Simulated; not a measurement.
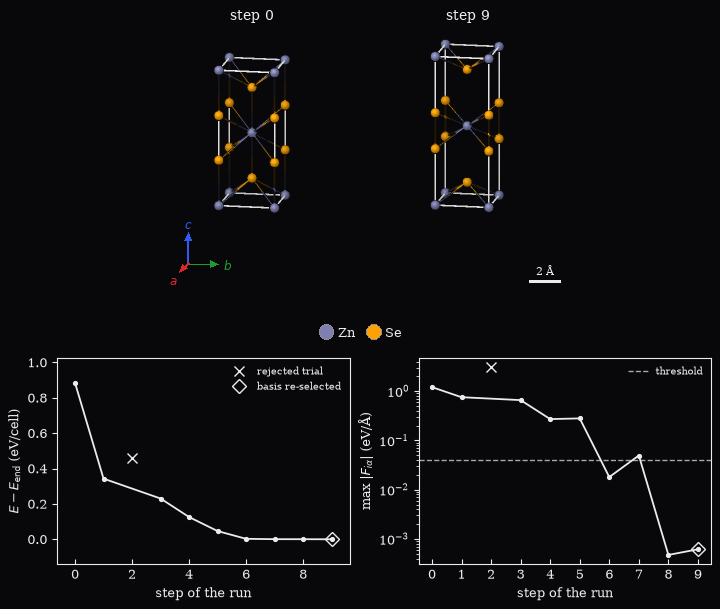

First and last geometry of a relaxation of crystalline ZnSe2 (built on the MoSi2 (C11b)_139 type) (coarse preliminary run), with the history of the run. Style: ball-and-stick. Shown: the conventional cell (2 times the calculation's cell), slightly off an axis. Lengths and directions refer to the drawn axes.

Case: MoSi2 (C11b) type (I4/mmm, No. 139).

These are results of DFT r2SCAN, scalar-relativistic, plane waves, PAW, not measurements. Set-up: plane-wave cutoff 500 eV; k-point mesh 6 × 6 × 6; occupations gaussian; smearing width 0.1 eV; no spin polarisation; cell and atoms relaxed; force threshold 0.04 eV/Å; at most 70 steps.

Q: Did the run converge, and what did it change?

A: It converged. The energy falls by 0.885 eV per cell of the calculation in 7 accepted moves (9 points after the start). The largest force component goes from 1.2 to 0.00062 eV/Å. The pressure goes from −5.70 to −0.01 GPa. The line search rejected the trial step at point 2 of the run, counted from 0. The SCF was repeated once at an unchanged geometry on a basis and grid sized afresh for the cell, which shifted the energy by 0.5 meV per cell of the calculation at most. The largest moves relative to the cell, 0.44 Å, are those of Se atoms. Zn stays in place. Cell: a = b 3.730 → 3.591 Å (−3.7 %), c 9.150 → 10.049 Å (+9.8 %). Volume +1.8 %. Among the contacts that change: Se–Zn 3.065 → 3.809 Å, Se–Se 3.020 → 2.431 Å, Se–Se 3.062 → 3.630 Å, Se–Zn 3.039 → 2.815 Å. The space group stays I4/mmm (No. 139). The run took 100 s on 1 thread of Arm Neoverse V2 (shared host), peak memory 0.53 GiB.
